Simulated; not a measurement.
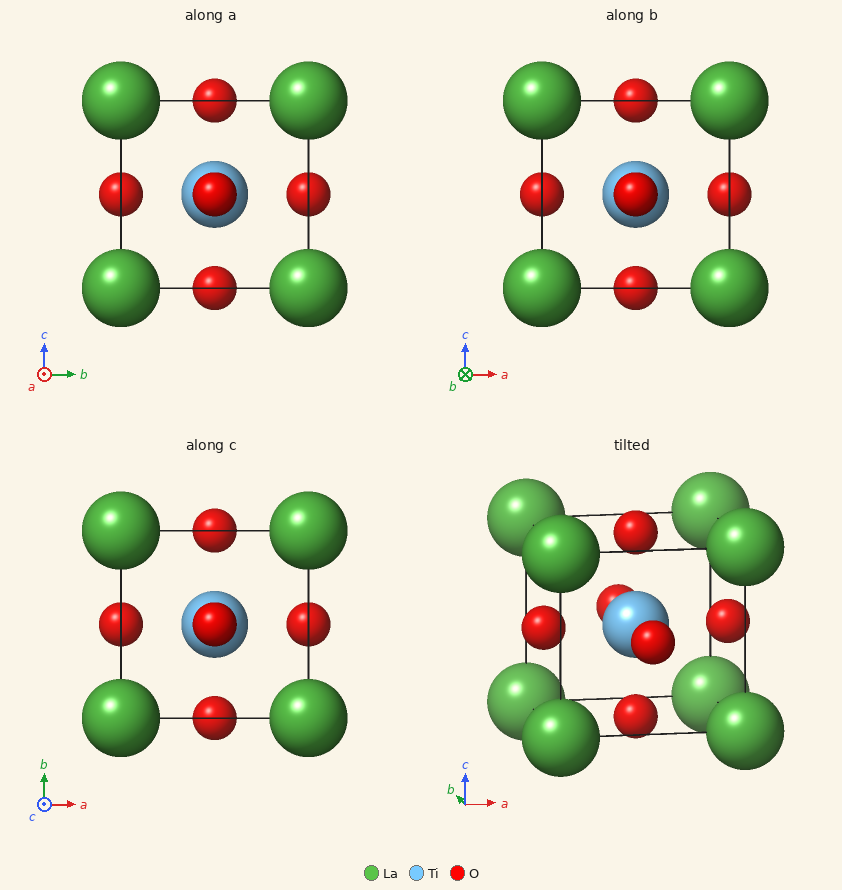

The figure gives a spheres-only picture of the atoms, viewed along the a axis, along the b axis, along the c axis and slightly off an axis. One conventional unit cell is framed, with atoms on its boundary repeated.

Lattice parameters: a = 3.954 Å, b = 3.954 Å, c = 3.954 Å, α = 90.00°, β = 90.00°, γ = 90.00°.

**Reconstruct the structure as a table of Wyckoff sites.**

Space group Pm-3m (No. 221).
| atom | site | x | y | z |
| --- | --- | --- | --- | --- |
| La | 1a | 0.0000 | 0.0000 | 0.0000 |
| Ti | 1b | 0.5000 | 0.5000 | 0.5000 |
| O | 3c | 0.0000 | 0.5000 | 0.5000 |

The structure was taken from a structure type filled with these elements by a generator (whether the compound takes this form wasn't checked). Earlier steps of the study, as a rule a relaxation of our own, may have changed the cell and positions, so they can lie some per cent off the listed ones. It went into a calculation with the program.

Timing: the PBE single point behind this (20 atoms in its input) took 2.6 s of wall time on 8 threads of Arm Neoverse V2, with a peak memory of 1.1 GiB. The host was shared, so the time is rough. The program was a development build.
